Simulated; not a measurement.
System: Mo.

How it was computed, with an electronic-structure code: a formula put on the sites of a structure type, uncorrected energy per atom over the elements' standard states (H N O F Cl as gases), plane-wave PAW DFT, cell and atoms relaxed at 0 K and 0 GPa, spin start parallel or as listed, metals to 4 meV/atom. Level: PBEsol, no spin polarisation.

```json
{"setting": "wave cutoff", "value": "420 eV"}
```

The names give the starting types; a cell can relax into another structure.

Predict the energy above the element's standard state of each starting structure type. The cases: iodine type; alpha-boron type; black phosphorus type.

The lowest is iodine type, at 0.002 eV/atom; the next, black phosphorus type, is 0.557 eV/atom higher.

```
starting structure type  energy above the element's standard state (eV/atom)  volume per atom (Å³)  final space group number
            iodine type                                                0.002                 15.33                       229
       alpha-boron type                                                1.191                 18.29                       166
  black phosphorus type                                                0.559                 15.95                        69
```

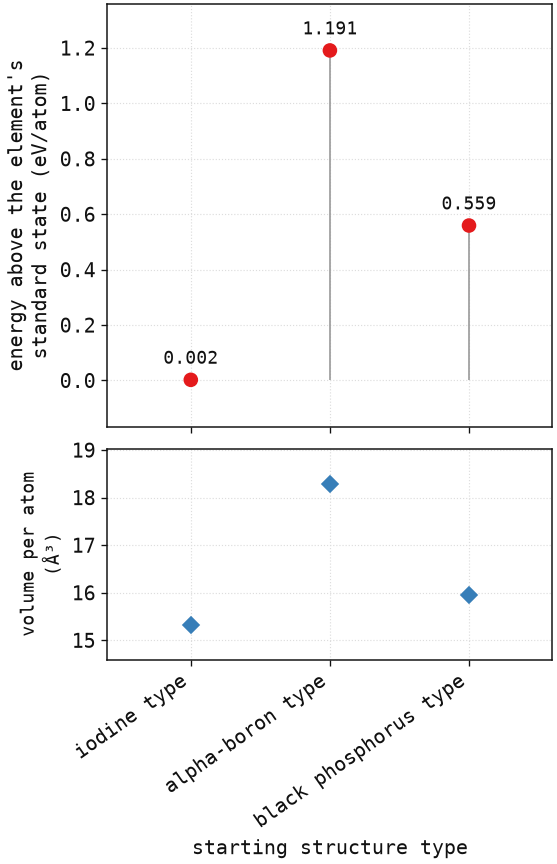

Cost: 3 timed runs behind this (PBEsol cell relaxation) took 15 s to 4.7 min of wall time each, on 1 to 4 threads (processor not recorded). The program was a development build.
